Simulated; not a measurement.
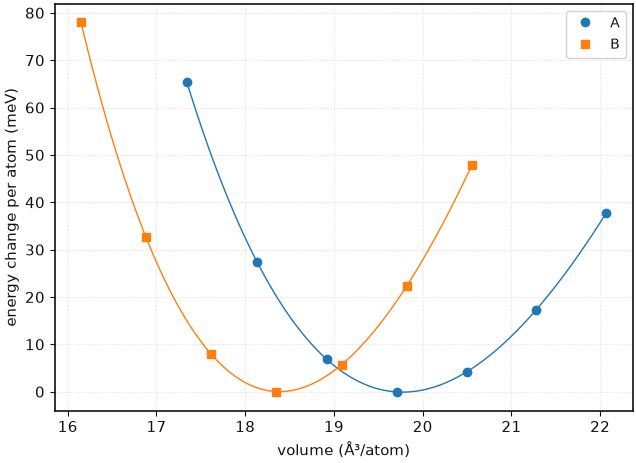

The figure compares two calculations of the energy against volume, each curve from its own zero. The first is for Ge, space group P6_3/mmc (No. 194).

The cell holds 2 atoms.

How it was computed, with an electronic-structure code: plane-wave DFT, scalar-relativistic PAW made under PBE with cores redone for the functional, no dispersion; the given relaxed cell is scaled uniformly, energy at zero smearing counts from the unscaled cell, pressure at the given Fermi-Dirac smearing is positive in compression. Level: revPBE, no spin polarisation.

```csv
setting,value
wave cutoff,420 eV
smearing width,0.1 eV
k mesh,13×13×8
```

In the second, the level changes from revPBE to PBEsol, each curve being scaled from that level's own relaxed cell. The second calculation uses k mesh 14×14×8.

Which of A and B is the second calculation, and what did the change do?

Answer. B. The equilibrium volume falls from 19.77 to 18.39 Å³/atom (−7.0 %) and the bulk modulus rises from 55.4 to 73.0 GPa (+32 %).

V0 and the bulk modulus come from third-order Birch–Murnaghan fits.

Wall time of the runs with 2 atoms in the input: PBEsol equation of state (7 runs), 1.4 to 1.6 s each; revPBE equation of state (7 runs), 1.4 to 2 s each. They ran on 2 threads of Arm Neoverse V2. This isn't a like-for-like benchmark. The hosts were shared, so the times are rough. The program was a development build.
